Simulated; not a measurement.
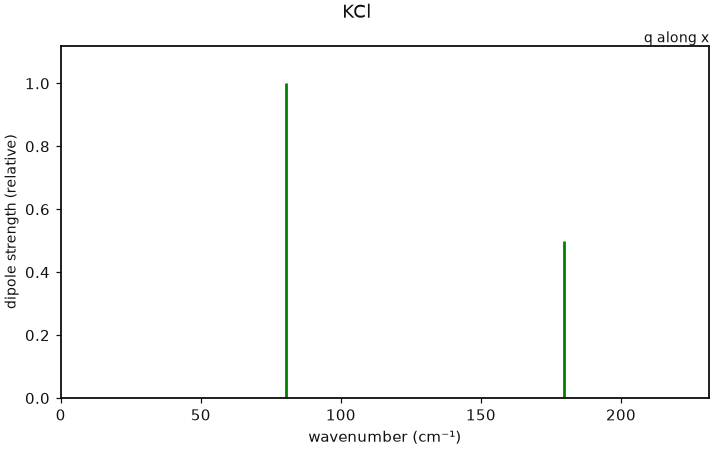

The picture above shows the polar optical modes, transverse and longitudinal, approaching the zone centre along x for KCl, space group Pm-3m (No. 221) (cell built by us, not taken from a database). The spectrum is scaled to its strongest line.

Structure:
```xyz
2
Lattice="3.8933 0.0000 0.0000 0.0000 3.8933 0.0000 0.0000 0.0000 3.8933" Properties=species:S:1:pos:R:3 pbc="T T T"
K     0.0000    0.0000    0.0000
Cl    1.9466    1.9466    1.9466
```

How it was computed, with an electronic-structure code: optical phonons of an insulator on the approach to the zone centre along x, y and z with the field of polar modes, imaginary frequencies are negative; plane waves with PAW datasets. Level: PBE, no spin polarisation.

| setting | value |
| --- | --- |
| wave cutoff | 420 eV |
| k mesh | 6×6×6 |
| occupations | fixed |
| pressure | −0.8 GPa |

Which of the stronger lines are transverse and which longitudinal?

The transverse (TO, twofold) lines lie at 80.5 and the longitudinal (LO) ones at 179.8 cm⁻¹, the same along x, y and z by the cubic symmetry.

The computed values:

```tsv
at	frequency (cm⁻¹)	degeneracy	dipole strength ((D/Å)²/amu)
x	80.5	2	3.57
x	179.8	1	1.79
```

The PBE phonon run behind this took 9.6 s on one thread (processor not recorded). Launch command: `dft run input.yaml --threads 1 --pin off --max-ram 1228MiB --backend cpu --events-out ev --progress --plain --runs-dir out`. The program was a development build.
